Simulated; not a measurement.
# Single-point calculation of Ge (part 2 of 2)

The same run, continued: Ge (slab, 6 atoms in the cell); DFT, PBE, all-electron LAPW, scalar-relativistic, no spin polarisation; 8×8×1 k-mesh, Fermi–Dirac smearing of 0.05 eV.

Geometry of the input (Å; fractional positions):
```
5.2102  0.0000  0.0000
0.0000  4.9289  0.0000
0.0000  0.0000  19.0081
Ge 0.3333  0.7500  0.4209
Ge 0.6667  0.2500  0.4209
Ge 0.8333  0.7500  0.5000
Ge 0.1667  0.2500  0.5000
Ge 0.3333  0.7500  0.5791
Ge 0.6667  0.2500  0.5791
```

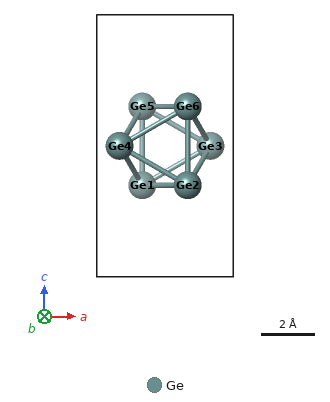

Fig. 1: The structure (ball-and-stick view of the cell of the calculation, with the vacuum cut short, along the b axis; atoms are numbered from 1 in the order of the input). An atom can appear more than once, as a periodic image.

Output, continued
```
  k-point 2: bands = ["-164.0290", "-164.0290", "-164.0026", "-164.0026", "-164.0026", "-164.0026", "-111.1638", "-111.1635", "-111.1570", "-111.1570", "-111.1547", "-111.1546", "-111.1411", "-111.1411", "-111.1409", "-111.1409", "-111.1271", "-111.1271", "-111.1268", "-111.1268", "-111.1264", "-111.1264", "-111.1261", "-111.1261", "-24.9410", "-24.9335", "-24.9292", "-24.9272", "-24.9233", "-24.9137", "-24.9120", "-24.9115", "-24.9010", "-24.8970", "-24.8965", "-24.8930", "-24.8895", "-24.8868", "-24.8859", "-24.8766", "-24.8756", "-24.8640", "-24.8634", "-24.8593", "-24.8551", "-24.8527", "-24.8524", "-24.8520", "-24.8510", "-24.8470", "-24.8450", "-24.8400", "-24.8355", "-24.8279", "-11.4871", "-8.6002", "-8.5471", "-6.9079", "-6.4118", "-6.3474", "-3.4630", "-2.4085", "-2.0422", "-1.9528", "-1.8475", "-0.9938", "-0.3600", "0.1132", "1.4499", "1.7361", "2.0189", "2.5889", "3.0633", "3.1926", "3.4791", "3.9498", "4.4787", "4.6955", "4.8753", "5.3280"]
  k-point 24: bands = ["-164.0290", "-164.0290", "-164.0026", "-164.0026", "-164.0026", "-164.0026", "-111.1636", "-111.1636", "-111.1570", "-111.1570", "-111.1546", "-111.1546", "-111.1410", "-111.1410", "-111.1410", "-111.1410", "-111.1271", "-111.1271", "-111.1268", "-111.1268", "-111.1263", "-111.1263", "-111.1263", "-111.1263", "-24.9430", "-24.9430", "-24.9270", "-24.9270", "-24.9252", "-24.9252", "-24.9195", "-24.9195", "-24.9006", "-24.9006", "-24.8955", "-24.8955", "-24.8774", "-24.8774", "-24.8719", "-24.8719", "-24.8690", "-24.8690", "-24.8689", "-24.8689", "-24.8541", "-24.8541", "-24.8527", "-24.8527", "-24.8418", "-24.8418", "-24.8398", "-24.8398", "-24.8318", "-24.8318", "-9.2951", "-9.2951", "-8.8446", "-8.8446", "-7.3439", "-7.3439", "-3.2186", "-3.2186", "-2.1658", "-2.1658", "0.1457", "0.1457", "2.1037", "2.1037", "2.1791", "2.1791", "3.0070", "3.0070", "3.6824", "3.6824", "4.0792", "4.0792", "4.2919", "4.2919", "5.1449", "5.1449"]
--- Löwdin populations: 6 sites ---
  site symbol       q [e]
     0     Ge     31.9733
     1     Ge     31.9733
     2     Ge     31.9550
     3     Ge     31.9550
     4     Ge     31.9733
     5     Ge     31.9733
  spilling = 0.001026 (of n_electrons = 192.000000)
```

File dos.tsv
```
# E-E_F[eV]	g_bin_mean(E)[states/eV]	N(E)
# format = dft-dos/2
# fermi_ev = -0.275164
# fermi_mp_grid = 8 8 1
# fermi_mp_shift = 0 0 0
# tetrahedron_fermi_ev = -0.250959
# g_bin_mean(E): the states in a bin one row spacing wide, centred on E, divided by that spacing. States that the method places at a single energy (under output.dos.method: tetrahedron, those of a tetrahedron whose four corners have one energy) are counted whole in the row whose bin holds that energy (on the edge of two bins, in the lower row). The sum of g_bin_mean over a run of rows, times the row spacing, is the number of states from half a spacing under the first of them to half a spacing over the last (a plain sum, not the trapezoid rule).
-14.000000	0.000000e0	1.080000e2
-13.800000	0.000000e0	1.080000e2
-13.600000	0.000000e0	1.080000e2
-13.400000	0.000000e0	1.080000e2
-13.200000	0.000000e0	1.080000e2
-13.000000	0.000000e0	1.080000e2
-12.800000	0.000000e0	1.080000e2
-12.600000	0.000000e0	1.080000e2
-12.400000	0.000000e0	1.080000e2
-12.200000	0.000000e0	1.080000e2
-12.000000	0.000000e0	1.080000e2
-11.800000	0.000000e0	1.080000e2
-11.600000	3.033698e-1	1.080000e2
-11.400000	1.113915e0	1.081772e2
-11.200000	1.151727e0	1.084041e2
-11.000000	1.110506e0	1.086229e2
-10.800000	1.189654e0	1.088533e2
-10.600000	1.204671e0	1.090932e2
-10.400000	1.184713e0	1.093391e2
-10.200000	9.622170e-1	1.095503e2
-10.000000	1.046307e0	1.097461e2
-9.800000	1.137720e0	1.099651e2
-9.600000	1.204652e0	1.101998e2
-9.400000	1.303553e0	1.104442e2
-9.200000	1.428249e0	1.107281e2
-9.000000	1.365650e0	1.110108e2
-8.800000	8.765991e-1	1.112365e2
-8.600000	1.919842e0	1.114239e2
-8.400000	2.331117e0	1.119054e2
-8.200000	3.509570e0	1.124630e2
-8.000000	3.131132e0	1.132023e2
-7.800000	2.140358e0	1.136966e2
-7.600000	2.443805e0	1.141948e2
-7.400000	2.156621e0	1.146211e2
-7.200000	2.515245e0	1.150837e2
-7.000000	2.528645e0	1.155994e2
-6.800000	2.648931e0	1.161134e2
-6.600000	2.882828e0	1.166677e2
-6.400000	2.861684e0	1.172348e2
-6.200000	3.487938e0	1.178657e2
-6.000000	3.392186e0	1.186105e2
-5.800000	2.615931e0	1.191762e2
-5.600000	1.888196e0	1.196012e2
-5.400000	9.624687e-1	1.199487e2
-5.200000	0.000000e0	1.200000e2
-5.000000	0.000000e0	1.200000e2
-4.800000	0.000000e0	1.200000e2
-4.600000	0.000000e0	1.200000e2
-4.400000	0.000000e0	1.200000e2
-4.200000	0.000000e0	1.200000e2
-4.000000	7.724056e-2	1.200010e2
-3.800000	2.653376e-1	1.200386e2
-3.600000	3.845195e-1	1.201045e2
-3.400000	1.166568e0	1.202406e2
-3.200000	2.587383e0	1.205958e2
-3.000000	4.185150e0	1.212268e2
-2.800000	3.321198e0	1.221485e2
-2.600000	5.063987e0	1.228947e2
-2.400000	2.573180e0	1.237438e2
-2.200000	2.629452e0	1.241192e2
-2.000000	4.959397e0	1.250562e2
-1.800000	3.608562e0	1.257928e2
-1.600000	4.025561e0	1.265265e2
-1.400000	4.487951e0	1.274703e2
-1.200000	1.118707e0	1.280183e2
-1.000000	1.751247e0	1.281923e2
-0.800000	3.878409e0	1.287947e2
-0.600000	4.128483e0	1.296682e2
-0.400000	3.378856e0	1.303681e2
-0.200000	4.169616e0	1.310796e2
0.000000	3.606032e0	1.319169e2
0.200000	5.088418e0	1.327388e2
0.400000	4.312539e0	1.337181e2
0.600000	2.283771e0	1.344194e2
0.800000	2.184124e0	1.348238e2
1.000000	1.959706e0	1.352392e2
1.200000	2.660387e0	1.356506e2
1.400000	4.531783e0	1.364712e2
1.600000	3.792012e0	1.372520e2
1.800000	4.500080e0	1.380500e2
2.000000	4.623048e0	1.389942e2
2.200000	4.026405e0	1.398822e2
2.400000	3.744486e0	1.406686e2
2.600000	3.471551e0	1.413174e2
2.800000	4.476281e0	1.420742e2
3.000000	5.004644e0	1.430853e2
3.200000	4.541452e0	1.440543e2
3.400000	6.807573e0	1.451245e2
3.600000	5.559558e0	1.466347e2
3.800000	5.345581e0	1.474548e2
4.000000	5.637329e0	1.486028e2
4.200000	4.663753e0	1.496226e2
4.400000	4.870543e0	1.506231e2
4.600000	4.542044e0	1.515509e2
4.800000	5.948848e0	1.525325e2
5.000000	8.597021e0	1.541332e2
5.200000	8.600207e0	1.557488e2
5.400000	7.286305e0	1.573228e2
5.600000	5.078851e0	1.585459e2
5.800000	4.394171e0	1.597655e2
6.000000	1.006899e-1	1.600000e2
6.200000	0.000000e0	1.600000e2
6.400000	0.000000e0	1.600000e2
6.600000	0.000000e0	1.600000e2
6.800000	0.000000e0	1.600000e2
7.000000	0.000000e0	1.600000e2
7.200000	0.000000e0	1.600000e2
7.400000	0.000000e0	1.600000e2
7.600000	0.000000e0	1.600000e2
7.800000	0.000000e0	1.600000e2
8.000000	0.000000e0	1.600000e2
```

File populations.tsv
```
# site	symbol	l	j	q
# orbitals = lowdin
# n_electrons = 192.000000
# spilling = 0.001026
# projection_atom_Ge: 1s2 2s2 2p6 3s2 3p6 3d10 4s2 4p2
0	Ge	0_1S	-	1.999997
0	Ge	0_2S	-	1.999850
0	Ge	0_3S	-	1.996548
0	Ge	0_4S	-	1.776934
0	Ge	1_2P	-	5.999998
0	Ge	1_3P	-	5.999113
0	Ge	1_4P	-	2.202179
0	Ge	2_3D	-	9.998642
1	Ge	0_1S	-	1.999997
1	Ge	0_2S	-	1.999850
1	Ge	0_3S	-	1.996548
1	Ge	0_4S	-	1.776934
1	Ge	1_2P	-	5.999998
1	Ge	1_3P	-	5.999113
1	Ge	1_4P	-	2.202179
1	Ge	2_3D	-	9.998642
2	Ge	0_1S	-	1.999996
2	Ge	0_2S	-	1.999811
2	Ge	0_3S	-	1.995668
2	Ge	0_4S	-	1.685936
2	Ge	1_2P	-	5.999996
2	Ge	1_3P	-	5.998686
2	Ge	1_4P	-	2.276584
2	Ge	2_3D	-	9.998287
3	Ge	0_1S	-	1.999996
3	Ge	0_2S	-	1.999811
3	Ge	0_3S	-	1.995668
3	Ge	0_4S	-	1.685936
3	Ge	1_2P	-	5.999996
3	Ge	1_3P	-	5.998686
3	Ge	1_4P	-	2.276584
3	Ge	2_3D	-	9.998287
4	Ge	0_1S	-	1.999997
4	Ge	0_2S	-	1.999850
4	Ge	0_3S	-	1.996548
4	Ge	0_4S	-	1.776934
4	Ge	1_2P	-	5.999998
4	Ge	1_3P	-	5.999113
4	Ge	1_4P	-	2.202179
4	Ge	2_3D	-	9.998642
5	Ge	0_1S	-	1.999997
5	Ge	0_2S	-	1.999850
5	Ge	0_3S	-	1.996548
5	Ge	0_4S	-	1.776934
5	Ge	1_2P	-	5.999998
5	Ge	1_3P	-	5.999113
5	Ge	1_4P	-	2.202179
5	Ge	2_3D	-	9.998642
```

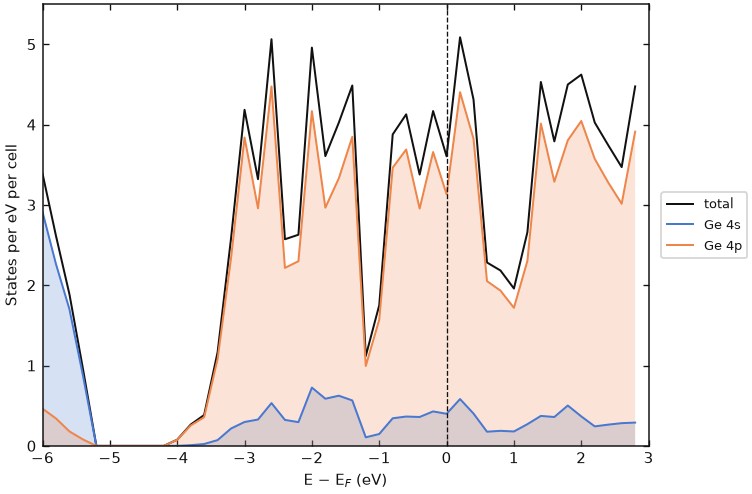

Fig. 2: Density of states (projected on atomic shells), with energies from the Fermi level. There are states at the Fermi level: a metal at this level of theory.

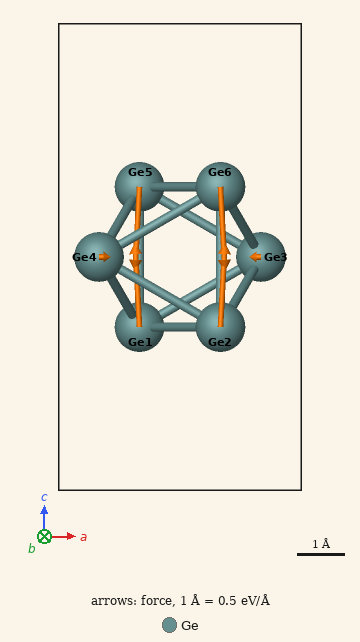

Fig. 3: Forces on the atoms as orange arrows (ball-and-stick view of the cell of the calculation, with the vacuum cut short, along the b axis; atoms are numbered from 1 in the order of the input). The largest act on Ge1, Ge2, Ge5, Ge6 (0.91 eV/Å). The geometry is not a stationary point of this energy.

The run behind this (6 atoms in its input) took 3.1 min on 2 threads of Arm Neoverse V1, with a peak memory of 0.96 GiB. Command: `dft run input.yaml --threads 2 --pin off --max-ram 4096MiB --backend cpu --events-out ev --progress --plain --runs-dir out`. The host was shared, so the time is rough. The program was a development build.
